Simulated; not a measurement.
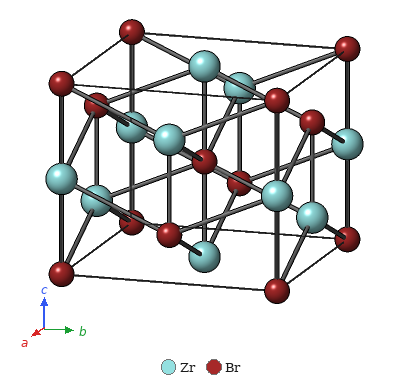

Ball-and-stick drawing of the structure, looking slightly off an axis. The edges of the conventional unit cell are marked. Cell: a = 6.16 Å, b = 6.16 Å, c = 5.33 Å, α = 90.00°, β = 90.00°, γ = 90.00°.

The structure comes from a random cell made by a generator, so it need not be a real form of the compound. Earlier steps of the study may have refined or changed the cell and positions. An electronic-structure calculation with the program was run on it.

### State composition, symmetry and coordination.

The stoichiometry is ZrBr. Its lattice is body-centred tetragonal, its space group I4_1/amd (No. 141). Counting shared atoms by their share gives 4 Zr, 4 Br, or 8 atoms. With all contacts inside bonding distance counted, the coordination numbers are Zr 6 and Br 6. Some metal-metal contacts may not be counted.

All computed values are from DFT PBE, scalar-relativistic, plane waves, PAW. Settings: a plane-wave cutoff of 420 eV, k-points about 0.13 Å⁻¹ apart, Gaussian smearing of 0.1 eV, no spin polarisation.

### Classify it as metallic or gapped, with the value.

No gap: in this calculation bands cross the Fermi level.

### What does a Bader analysis give?

Zr +0.79 e; Br -0.79 e.

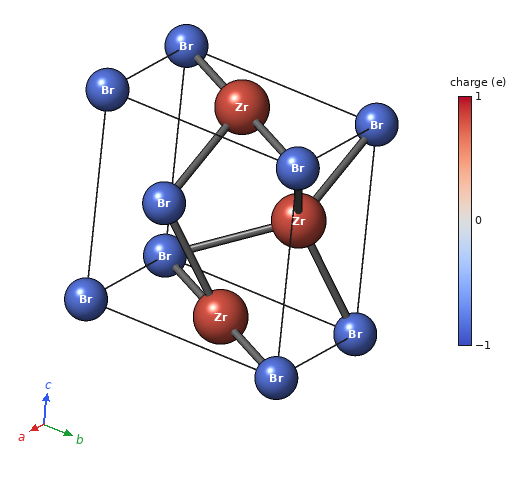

The atoms coloured by those charges. The run's cell of 4 atoms is drawn, so axes and origin can differ from the first picture.

### Has the structure come to rest?

Yes. All forces vanish to within 0.01 eV/Å. The pressure is 0.0 GPa, close to zero.

Time and hardware: the PBE single point behind this (4 atoms in its input) took 56 s (wall time) on one thread of Intel Xeon 6975P-C (Granite Rapids), with a peak memory of 0.8 GiB. The command was `dft run input.yaml --threads 1 --pin off --max-ram 2560MiB --backend cpu --events-out ev --progress --plain --runs-dir out`. The host was shared, and the program was a development build.
